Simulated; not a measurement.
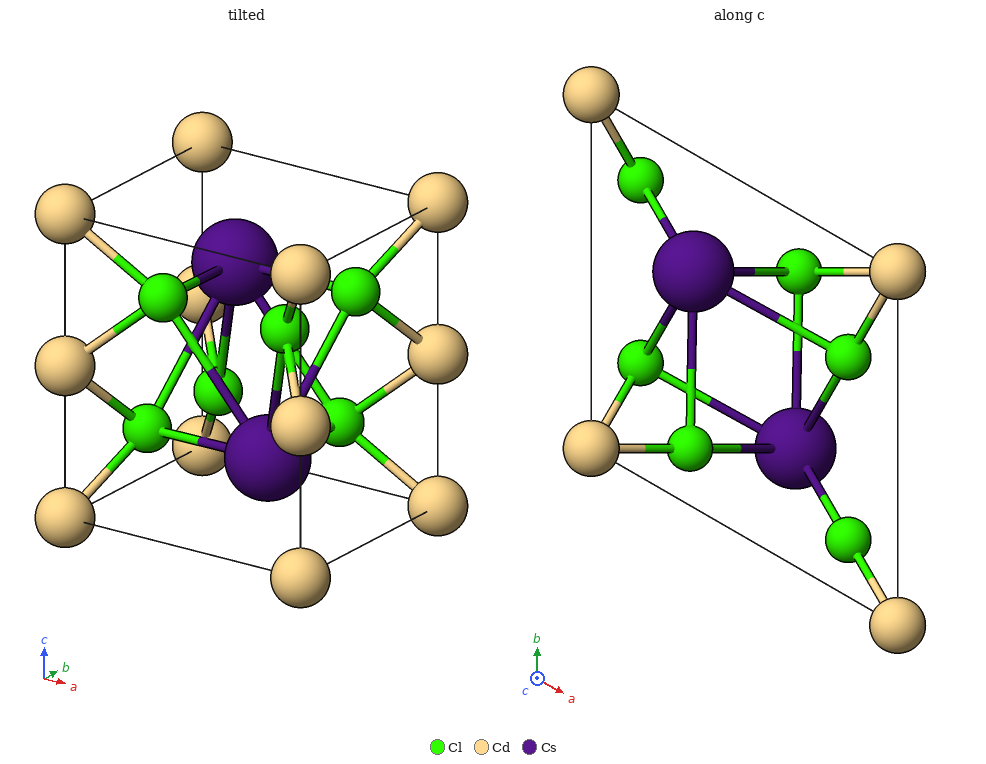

Ball-and-stick drawing of the structure, looking slightly off an axis and along the c axis. The lines enclose the conventional unit cell; boundary atoms appear with their images. Cell: a = 7.35 Å, b = 7.35 Å, c = 6.04 Å, α = 90.00°, β = 90.00°, γ = 120.00°.

About the cell: it is a generated cell, made by putting these elements into a known structure type (the compound may or may not exist in this form), and it is unrelaxed. An electronic-structure calculation with the program was run on it.

Q: In words:

A: The compound is CsCdCl3. Its lattice is primitive hexagonal, its space group P6_3/mmc (No. 194). One cell contains 2 Cs, 2 Cd, 6 Cl, 10 atoms in all. Each Cl atom is coordinated by four Cs and two Cd in a distorted octahedral arrangement (about 3.7 Å to Cs, 2.5 Å to Cd). The neighbours of Cd are six Cl in an octahedral arrangement at about 2.5 Å. Each Cs atom is coordinated by twelve Cl in an anticuboctahedral arrangement at about 3.7 Å. Some metal-metal contacts may not be counted. With all bonds counted the structure is a three-dimensional framework. Leaving out the bonds to Cs, what remains is CdCl3 chains along [001].

Results below were computed with an electronic-structure code, DFT, PAW plane waves, r2SCAN; the settings were wavefunction cutoff 500 eV, Brillouin-zone sampling on a 4×4×4 mesh, Fermi-Dirac smearing of 0.059 eV, no spin polarisation.

Q: How large a gap does the method give, if there is one?

A: An insulator at this level, with a gap of 4.84 eV on the k-mesh.

Q: How are the electrons shared out in a Bader analysis?

A: Cs +0.89 e; Cd +1.19 e; Cl -0.69 e.

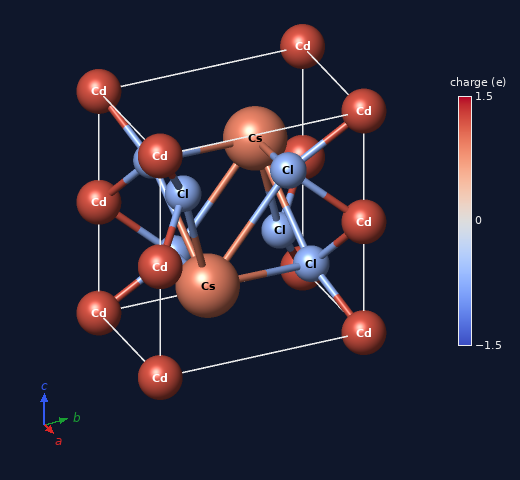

The atoms coloured by those charges. The run's cell of 10 atoms is drawn.

Q: Is the structure relaxed at this level of theory?

A: No. The largest force is 0.86 eV/Å, on Cl. The pressure is 4.2 GPa, so the cell would expand. The stress isn't hydrostatic: its largest component is 6.0 GPa in size.

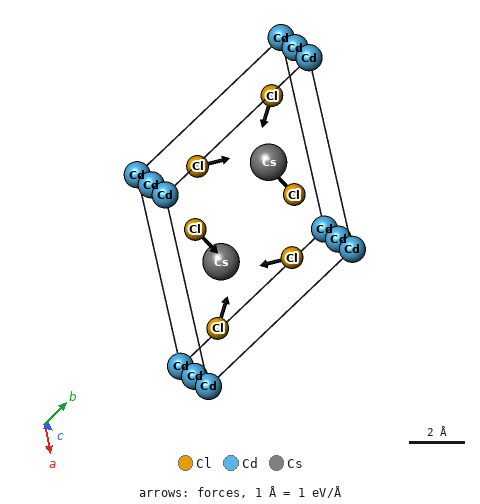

The forces as arrows. The run's cell of 10 atoms is drawn.

Time and hardware: the run behind this (10 atoms in its input) took 1.8 min (wall time) on one thread (processor not recorded). The program was a development build.
